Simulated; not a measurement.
```cif
data_structure
_symmetry_space_group_name_H-M 'P 1'
_symmetry_Int_Tables_number 1
_cell_length_a 4.0892
_cell_length_b 4.0892
_cell_length_c 4.0892
_cell_angle_alpha 90.000
_cell_angle_beta 90.000
_cell_angle_gamma 90.000
_cell_volume 68.38
loop_
_atom_site_label
_atom_site_type_symbol
_atom_site_fract_x
_atom_site_fract_y
_atom_site_fract_z
_atom_site_occupancy
Lu1 Lu 0.00000 0.00000 0.00000 1
Pd1 Pd 0.00000 0.50000 0.50000 1
Pd2 Pd 0.50000 0.50000 0.00000 1
Pd3 Pd 0.50000 0.00000 0.50000 1
```

Space group Pm-3m; a generated structure, not necessarily the stable one; built by placing these elements on a known structure type; computed without spin polarisation.

Computed with DFT PBE, scalar-relativistic, plane waves, PAW.

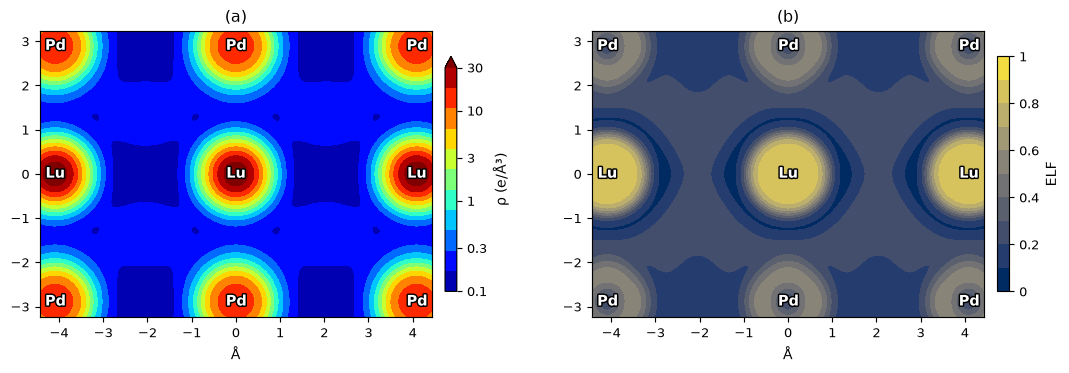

LuPd₃. (a) valence electron density; (b) electron localisation function on the (101) plane of the conventional cell.

Interpret the plot.

The plane passes through Lu and Pd nuclei.
Lu–Pd (2.89 Å): ρ is about 0.22 e/Å³ halfway; the ELF is about 0.15 at the midpoint; no shared electron pair shows on this line.
Between the atoms the lowest density in this plane is 0.1 e/Å³.
The features right at Lu and Pd lie inside the PAW spheres, where the map follows smoothed inner orbitals and isn't to be read closely.

Does the calculation make it a metal, or give it a gap?

It is gapless in this calculation (a metal or semimetal).

Run time: the PBE cell relaxation behind this (4 atoms in its input) needed 23 s (wall time) on 4 threads of Arm Neoverse V1, with a peak memory of 0.5 GiB. Command: `dft run input.yaml --threads 4 --pin off --max-ram 10240MiB --backend cpu --events-out ev --progress --plain --runs-dir out`. The host was shared, and the program was a development build.
